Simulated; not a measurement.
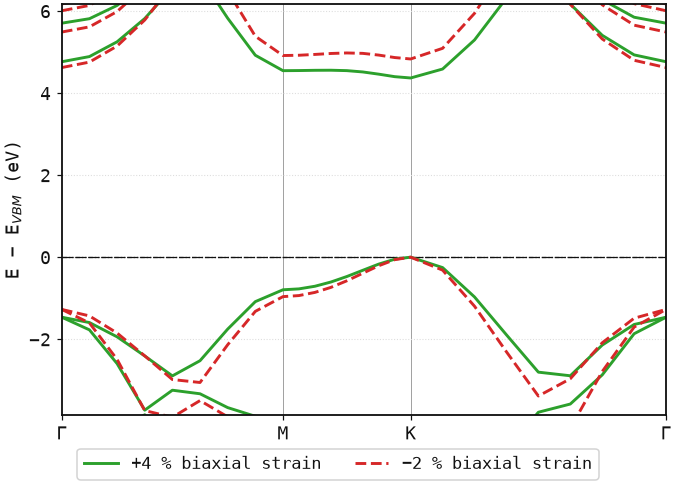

Band structures of BN (slab), 2 atoms in the cell, in two conditions, on a common k axis. Each is counted from its own valence-band top. Computed with an electronic-structure code: DFT PBE+D3(BJ), scalar-relativistic, plane waves, PAW, no spin polarisation.

What does the change do to the gap?

With +4 % biaxial strain the gap along the path is 4.37 eV, direct; with −2 % biaxial strain the gap along the path is 4.62 eV, indirect. The change is 0.25 eV from the first to the second.

The top valence band spans 2.9 eV in the first set and 3.4 eV in the second.

Timing: of two timed runs behind this (PBE+D3(BJ) relaxation; inputs of 2 atoms), the shorter needed 6.5 s of wall time and the longer 8 s, on one thread (processor not recorded). The program was a development build.
